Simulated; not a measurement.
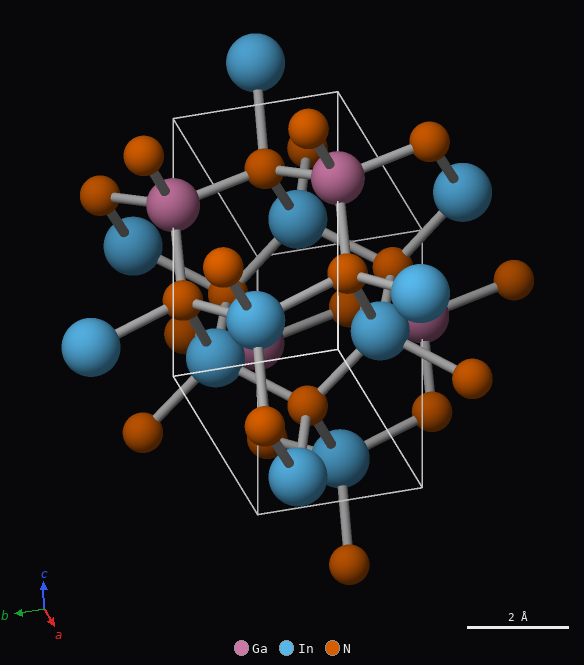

Ball-and-stick representation of a periodic structure, projected from a general direction. Atoms at the boundary of the conventional unit cell (the box) are drawn once for each face, edge or corner they touch. Atoms of adjacent cells appear where they bond to atoms in the box.

In$_{3}$GaN$_{4}$, space group Pm (No. 6), a = 5.59 Å, b = 3.45 Å, c = 6.00 Å, α = 90.00°, β = 90.09°, γ = 90.00°.

Run with an electronic-structure code, difference of finished runs, DFT, PBE, plane waves, PAW and these settings: a 420 eV plane-wave basis.

Does it come out as a metal, or with a gap?

Answer. A semiconductor at this level, with a gap of 0.05 eV.

Its origin is a structure type filled with these elements by a generator (whether the compound takes this form wasn't checked). Earlier steps of the study, as a rule a relaxation of our own, may have changed the cell and positions, so they can lie some per cent off the listed ones. The program was used for an electronic-structure calculation on it.
